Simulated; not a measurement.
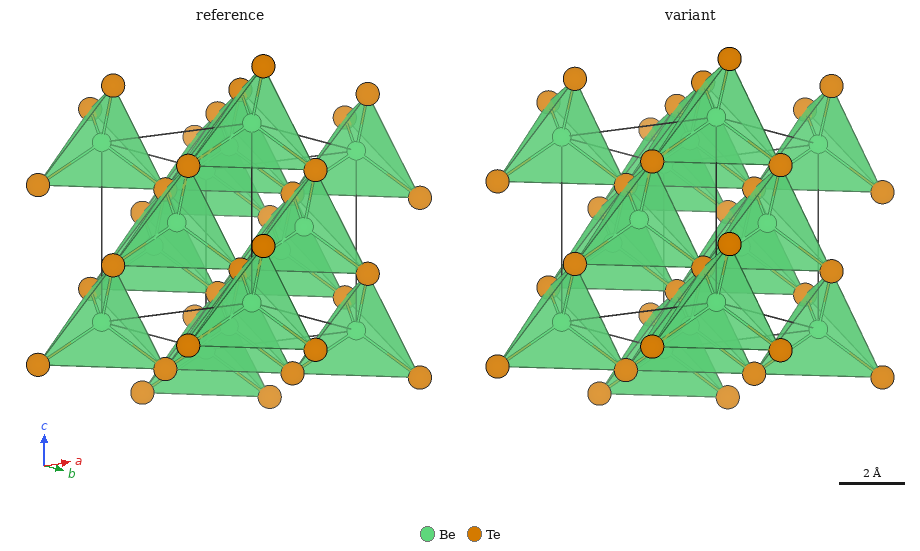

Left: crystalline BeTe (built on the zincblende type) at its r2SCAN-relaxed geometry. Right: the same structure after one change, at the same scale. Style: polyhedral. Shown: the conventional cell (4 times the calculation's cell), from a free direction. Lengths and directions refer to the drawn axes.

Theory: DFT, PBE, plane waves, PAW. Set-up: plane-wave cutoff 420 eV; k-point mesh 8 × 8 × 8; occupations fermi dirac; smearing width 0.02 eV; no spin polarisation.

> What was changed?

The cell is strained by −2.3 % along b and +3.0 % across it (volume +3.6 %). The atoms and the free axis were relaxed with r2SCAN under that strain, and this is a single point on that geometry.

> And its effect?

Among the bonded contacts that change: Be–Te 2.450 → 2.480 Å. The space group (tolerance 0.01 Å) goes from F-43m (No. 216) to I-4m2 (No. 119). It costs 11.6 meV per atom. Pressure: 0.2 GPa before, −1.7 GPa after. The principal stresses (compression positive) are 0.2 GPa along b and −2.7 GPa across it. All forces vanish by symmetry.

Cost: of two timed runs behind this (PBE single point; inputs of 2 atoms), the shorter took 0.91 s of wall time and the longer 1.7 s, on 2 threads of AMD EPYC 7R13 (Zen 3). The hosts were shared with other jobs. The program was a development build.
